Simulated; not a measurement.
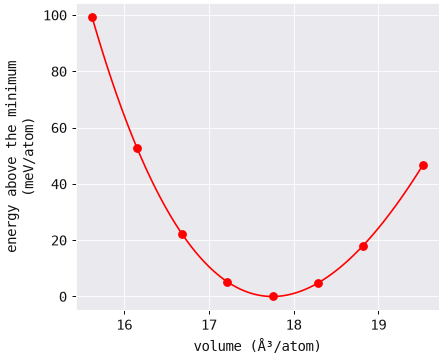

The picture above shows the energy above the minimum against volume for ScS, space group Fm-3m (No. 225) (cell built by us, not taken from a database).

Structure:
```yaml
crystal:
  lattice:
    - [0.00000, 2.60858, 2.60858]
    - [2.60858, 0.00000, 2.60858]
    - [2.60858, 2.60858, 0.00000]
  atoms:
    - { symbol: Sc, position: [0.50000, 0.50000, 0.50000] }
    - { symbol: S, position: [0.00000, 0.00000, 0.00000] }
```

Method: third-order Birch-Murnaghan fit to density functional energies at scaled volumes of the given relaxed cell, shape and atoms relaxed at each volume (as far as symmetry leaves them free); energies count from the fitted minimum; plane waves with PAW datasets, Γ-centred k mesh. Level: PBE, no spin polarisation.

```csv
setting,value
wave cutoff,420 eV
k mesh,18×18×18
occupations,Gaussian
smearing width,0.1 eV
```

From this curve and the settings, what does the calculation give for the pressure at the same points?

The pressure falls from 16.72 GPa at volume 15.621 Å³/atom to −7.72 GPa at 19.526 Å³/atom, and changes sign near 17.75 Å³/atom.

```json
{"volume (Å³/atom)": "15.621", "pressure (GPa)": "16.72"}
{"volume (Å³/atom)": "16.153", "pressure (GPa)": "11.50"}
{"volume (Å³/atom)": "16.686", "pressure (GPa)": "7.05"}
{"volume (Å³/atom)": "17.218", "pressure (GPa)": "3.25"}
{"volume (Å³/atom)": "17.751", "pressure (GPa)": "0.01"}
{"volume (Å³/atom)": "18.283", "pressure (GPa)": "-2.75"}
{"volume (Å³/atom)": "18.816", "pressure (GPa)": "-5.11"}
{"volume (Å³/atom)": "19.526", "pressure (GPa)": "-7.72"}
```

Keep in mind: no spin polarisation, a magnetic state may lie lower.

Wall time of the runs with 2 atoms in the input, where recorded: PBE single point (7 runs), 11 to 17 s each; PBE cell relaxation, 32 s. They ran on one thread of AMD EPYC (Zen 3). Launch command: `dft run input.yaml --threads 1 --pin off --max-ram 2560MiB --backend cpu --events-out ev --progress --plain --runs-dir out`. This isn't a like-for-like benchmark. The hosts were shared, so the times are rough. The program was a development build.
